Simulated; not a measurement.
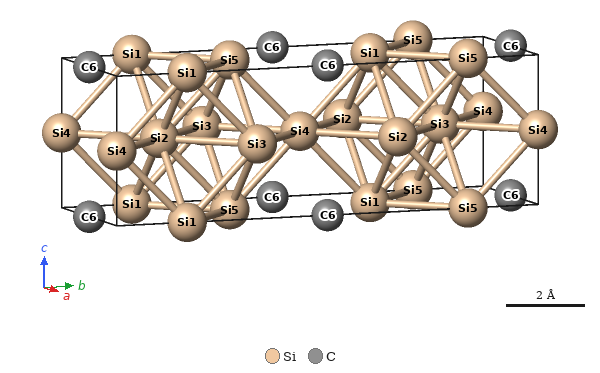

The input geometry of run 1 (ball-and-stick view of the cell 2 times as large as that of the calculation, set on its symmetry axes, seen slightly off an axis; atoms are numbered from 1 in the order of the input). An atom can appear more than once, as a periodic image.

## Two runs on Si5C

System: Si5C (Cmmm, 6 atoms in the cell).
Method of run 1: DFT PBE, scalar-relativistic, plane waves, PAW, spin-polarised.

The structure was made by a generator, so it may or may not be a known phase. Text and figures count atoms from 1; the logs count them from 0 in places.

**Input, run 1**
```yaml
crystal:
  lattice:
    - [1.94865328, -5.84595985, 0.0]
    - [1.94865328, 5.84595985, 0.0]
    - [0.0, 0.0, 3.89730656]
  atoms:
    - { symbol: Si, position: [0.83333333, 0.16666667, 0.0] }
    - { symbol: Si, position: [0.33333333, 0.66666667, 0.5] }
    - { symbol: Si, position: [0.66666667, 0.33333333, 0.5] }
    - { symbol: Si, position: [0.0, 0.0, 0.5] }
    - { symbol: Si, position: [0.16666667, 0.83333333, 0.0] }
    - { symbol: C, position: [0.5, 0.5, 0.0], spin: 1.0 }
basis:
  ecutwfc: 420
kpoints:
  mp_grid: { grid: [6, 6, 4] }
hamiltonian:
  xc: pbe
scf:
  occupations: { method: gaussian, width: 0.1 }
  lower_state_search: "off"
output:
  forces: true
  stress: true
  eigenvalues: true
  populations: true
magnetization:
  spin_polarized: true
```

Command:
```bash
dft run input.yaml --threads 1 --pin off --max-ram 2560MiB --backend cpu --events-out ev --progress --plain --runs-dir out
```

Hardware: 1 thread of Intel Xeon @ 2.50GHz (Skylake/Cascade Lake), 189 GiB of memory available, shared host.

**Output, shortened to warnings, some set-up lines, iterations and results (run 1)**
```
WARN: the starting moments were not kept: the SCF closed with an absolute magnetisation of 6.8e-6 μB, where they sum to 1 μB in size (1 site). That is at most 0.1 of that sum. Measured as dr2_m measures the in/out step, that magnetisation stands 5.4e-12 eV from none, at or under the dr2_threshold of 1.0e-7 eV: it is no larger than a step whose dr2_m would equal this threshold. The system may hold …
Basis set: ecut = 420 eV, 1753 PW (Γ), exchange–correlation on 90×90×54 points (8 copies of the dense FFT grid, shifted against one another)
Symmetry: 8 space group operations
k-points: 39 of 144
Initial density: superposition of atomic densities (chi_scale 0.1, normalization cell, long waves kept (reshape's long-wave potential 0.13 eV rms))
[...]
SCF iter   1: F=—  HF=-3422.916344 eV  |F-HF|=—  |Δ(HF+E_count)|=         —  Δρ=2.08e-2 (↑2.08e-2 ↓1.18e-2)  dr2=1.44e0  dr2_m=1.02e-1  M=0.311 μB ∫|m|=0.502 μB  β_m=0.30  …
SCF iter   2: F=—  HF=-3422.824444 eV  |F-HF|=—  |Δ(HF+E_count)|=   9.19e-2  Δρ=1.38e-2 (↑1.38e-2 ↓1.07e-2)  dr2=5.77e-1  dr2_m=6.40e-2  M=0.269 μB ∫|m|=0.442 μB  β_m=0.30  …
SCF iter   3: F=—  HF=-3422.752783 eV  |F-HF|=—  |Δ(HF+E_count)|=   7.17e-2  Δρ=9.51e-3 (↑7.13e-3 ↓9.51e-3)  dr2=8.15e-2  dr2_m=4.42e-2  M=0.203 μB ∫|m|=0.386 μB  β_m=0.30  …
SCF iter   4: F=—  HF=-3422.754070 eV  |F-HF|=—  |Δ(HF+E_count)|=   1.29e-3  Δρ=6.81e-3 (↑6.81e-3 ↓6.00e-3)  dr2=4.26e-3  dr2_m=3.28e-2  M=0.158 μB ∫|m|=0.332 μB  β_m=0.30  …
SCF iter   5: F=—  HF=-3422.769660 eV  |F-HF|=—  |Δ(HF+E_count)|=   1.56e-2  Δρ=5.40e-3 (↑5.40e-3 ↓5.36e-3)  dr2=2.13e-3  dr2_m=2.33e-2  M=0.128 μB ∫|m|=0.287 μB  β_m=0.30  …
[... 8 lines ...]
SCF iter  14: F=—  HF=-3422.807878 eV  |F-HF|=—  |Δ(HF+E_count)|=   1.11e-6  Δρ=1.42e-5 (↑1.42e-5 ↓8.97e-6)  dr2=6.62e-7  dr2_m=2.95e-8  M=0.000 μB ∫|m|=0.000 μB  β_m=0.81  …
SCF iter  15: F=-3422.807878 eV  HF=-3422.807878 eV  |F-HF|=1.35e-8  |Δ(HF+E_count)|=   2.33e-8  Δρ=4.77e-6 (↑4.77e-6 ↓3.01e-6)  dr2=3.20e-8  dr2_m=7.94e-9  M=0.000 μB …
SCF iter  16: F=-3422.807878 eV  HF=-3422.807878 eV  |F-HF|=1.51e-10  |Δ(HF+E_count)|=   1.80e-8  Δρ=7.64e-7 (↑7.64e-7 ↓6.78e-7)  dr2=4.85e-10  dr2_m=3.54e-10  M=0.000 μB …
SCF iter  17: F=-3422.807878 eV  HF=-3422.807878 eV  |F-HF|=1.64e-11  |Δ(HF+E_count)|=  8.29e-10  Δρ=1.14e-7 (↑1.14e-7 ↓1.13e-7)  dr2=1.96e-12  dr2_m=9.97e-12  M=0.000 μB …
SCF 1 converged in 17 iterations: F = -3422.807878 eV  dr2 = 1.96e-12
SCF converged after 17 iterations
Magnetization: 0.0000 μB (12.0000 up, 12.0000 down)
Absolute magnetization: 0.0000 μB (∫|ρ↑−ρ↓|, with the PAW one-centre terms)
Spin contamination: 0.0000 ħ² per cell (⟨S²⟩ above its minimum at these occupations)
Per-site moments (μB) at R_I (Å): [(1.480309040801698e-7, 1.1367723857240857), (6.879038820618467e-7, 1.1367723857240855), (6.879038820365508e-7, 1.1367723857240855), (1.8398385923997985e-7, 1.1367724074872618), (1.4803090408132046e-7, 1.1367723857240857), (-1.4641364383007093e-6, …
Free energy (F): -3422.807878 eV
Harris-Foulkes:  -3422.807878 eV  (|F-HF|=1.64e-11)
Internal energy: -3422.796877 eV  (E = F + TS)
E sigma→0 (E₀):  -3422.802378 eV
Entropy (-TS):   -0.011001 eV (-1.833 meV/atom)
Fermi energy:    9.149457 eV
--- Per-component energies (eV) ---
  E_band       = 87.462095
  E_kinetic    = 270.571157
  E_local      = -77.552927  (includes V_loc(G=0)·N_el)
  E_nonlocal   = 154.446011
  E_hartree    = 21.061362
  E_xc         = -321.290890
  E_vxc        = -289.457810  (∫ρ·V_xc dr)
  E_paw        = -2656.911445  (= ΣΔE_a)
  E_vpaw       = -12.667099  (= ΣTr[D̂ρ^β])
  E_aug_tail   = 0.000041  (compensation charges beyond the density's cutoff)
  E_ewald      = -813.120188
  E_smearing   = -0.011001  (= −TS)
  E_closure    = 0.000000  (closes the sum)
  Σ components = -3422.807878   (vs F -3422.807878, Δ=0.00e0)
--- Forces (eV/Å), atoms counted from 1 ---
  atom   1  Si     0.00000000    -0.49481854     0.00000000
  atom   2  Si     0.00000000    -0.56632642     0.00000000
  atom   3  Si     0.00000000     0.56632642     0.00000000
  atom   4  Si     0.00000000     0.00000000     0.00000000
  atom   5  Si     0.00000000     0.49481854     0.00000000
  atom   6  C      0.00000000     0.00000000     0.00000000
  max |Σ_I F_I| component: 1.11e-16 eV/Å
--- Stress (GPa, compression-positive) ---
       -8.486412       0.000000       0.000000
        0.000000      -6.495535       0.000000
        0.000000       0.000000     -12.845161
  P = ⅓ Tr σ = -9.2757 GPa (-92.757 kbar)
--- Löwdin populations: 6 sites ---
  site symbol       q [e]    m [muB]
     0     Si      3.8184     0.0000
     1     Si      3.8027     0.0000
     2     Si      3.8027     0.0000
     3     Si      3.7512     0.0000
     4     Si      3.8184     0.0000
     5      C      4.5309    -0.0000
  spilling = 0.019812 (of n_electrons = 24.000000)
```

The input of run 2 differs as follows (lines with − go, lines with + come):
```diff
-    - { symbol: C, position: [0.5, 0.5, 0.0], spin: 1.0 }
+    - { symbol: C, position: [0.5, 0.5, 0.0] }
-  populations: true
-magnetization:
-  spin_polarized: true
```

What does this change do to the results?

The energy is the same within 0.01 meV per atom. The SCF takes 6 iterations against 17. On the same kind of shared host run 2 took about 0.25 times as long. The two runs start from different initial densities, which also moves the count.

**Output, shortened to warnings, some set-up lines, iterations and results (run 2)**
```
Basis set: ecut = 420 eV, 1753 PW (Γ), exchange–correlation on 90×90×54 points (8 copies of the dense FFT grid, shifted against one another)
Symmetry: 8 space group operations
k-points: 39 of 144
Initial density: superposition of atomic densities (neutral atoms: chi_scale 0, normalization atom), corrected by the library's trained network
[...]
SCF iter   1: F=—  HF=-3422.809843 eV  |F-HF|=—  |Δ(HF+E_count)|=         —  Δρ=3.36e-3  dr2=1.57e-2  ethr=1.77e-3  ⟨swp⟩=5.9  Hψ=4030  notcnv=0
SCF iter   2: F=—  HF=-3422.808475 eV  |F-HF|=—  |Δ(HF+E_count)|=   1.37e-3  Δρ=1.78e-3  dr2=4.50e-3  ethr=6.55e-5  ⟨swp⟩=1.0  Hψ=1015  notcnv=0
SCF iter   3: F=—  HF=-3422.807891 eV  |F-HF|=—  |Δ(HF+E_count)|=   5.84e-4  Δρ=2.00e-4  dr2=4.66e-5  ethr=1.88e-5  ⟨swp⟩=2.3  Hψ=954  notcnv=0
SCF iter   4: F=—  HF=-3422.807878 eV  |F-HF|=—  |Δ(HF+E_count)|=   1.30e-5  Δρ=5.97e-5  dr2=3.35e-6  ethr=1.94e-7  ⟨swp⟩=2.4  Hψ=1109  notcnv=0
SCF iter   5: F=-3422.807878 eV  HF=-3422.807878 eV  |F-HF|=2.54e-8  |Δ(HF+E_count)|=   3.14e-7  Δρ=7.58e-6  dr2=7.25e-8  ethr=1.40e-8  ⟨swp⟩=2.5  Hψ=1125  notcnv=0
SCF iter   6: F=-3422.807878 eV  HF=-3422.807878 eV  |F-HF|=3.85e-9  |Δ(HF+E_count)|=   2.21e-9  Δρ=1.46e-6  dr2=5.47e-9  ethr=3.02e-10  ⟨swp⟩=5.1  Hψ=3361  notcnv=0
SCF 1 converged in 6 iterations: F = -3422.807878 eV  dr2 = 5.47e-9
SCF converged after 6 iterations
Free energy (F): -3422.807878 eV
Harris-Foulkes:  -3422.807878 eV  (|F-HF|=3.85e-9)
Internal energy: -3422.796877 eV  (E = F + TS)
E sigma→0 (E₀):  -3422.802378 eV
Entropy (-TS):   -0.011001 eV (-1.833 meV/atom)
Fermi energy:    9.149459 eV
--- Per-component energies (eV) ---
  E_band       = 87.462126
  E_kinetic    = 270.571045
  E_local      = -77.552647  (includes V_loc(G=0)·N_el)
  E_nonlocal   = 154.445980
  E_hartree    = 21.061198
  E_xc         = -321.290875
  E_vxc        = -289.457792  (∫ρ·V_xc dr)
  E_paw        = -2656.911432  (= ΣΔE_a)
  E_vpaw       = -12.667062  (= ΣTr[D̂ρ^β])
  E_aug_tail   = 0.000041  (compensation charges beyond the density's cutoff)
  E_ewald      = -813.120188
  E_smearing   = -0.011001  (= −TS)
  E_closure    = 0.000000  (closes the sum)
  Σ components = -3422.807878   (vs F -3422.807878, Δ=0.00e0)
--- Forces (eV/Å), atoms counted from 1 ---
  atom   1  Si     0.00000000    -0.49479396     0.00000000
  atom   2  Si     0.00000000    -0.56630937     0.00000000
  atom   3  Si     0.00000000     0.56630937     0.00000000
  atom   4  Si    -0.00000000     0.00000000     0.00000000
  atom   5  Si     0.00000000     0.49479396     0.00000000
  atom   6  C      0.00000000     0.00000000     0.00000000
  max |Σ_I F_I| component: 3.94e-31 eV/Å
--- Stress (GPa, compression-positive) ---
       -8.486393       0.000000       0.000000
        0.000000      -6.495502       0.000000
        0.000000       0.000000     -12.845293
  P = ⅓ Tr σ = -9.2757 GPa (-92.757 kbar)
```

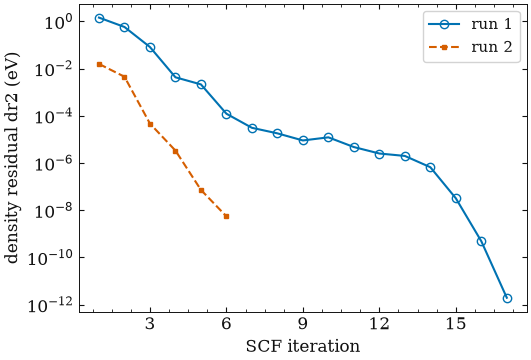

Convergence of the two runs: density residual dr2 against the SCF iteration. Run 1 takes 17 iterations in all, and run 2 takes 6.

**The two runs side by side**

| quantity | run 1 | run 2 |
| --- | --- | --- |
| outcome | converged | converged |
| free energy per atom (eV) | −570.4680 | −570.4680 |
| energy per atom, smearing taken to zero (eV) | −570.4671 | −570.4671 |
| gap on the mesh (eV) | 0.00 | 0.00 |
| net moment of the cell (μB) | 0.00 | – |
| absolute moment of the cell (μB) | 0.00 | – |
| pressure (GPa) | −9.28 | −9.28 |
| largest force (eV/Å) | 0.566 | 0.566 |
| SCF iterations | 17 | 6 |
| irreducible k-points | 39 | 39 |
| plane waves at Γ | 1753 | 1753 |
| wall time (shared host) | 31 s | 7.7 s |

For run 1: Warnings: starting moments were lost or changed.
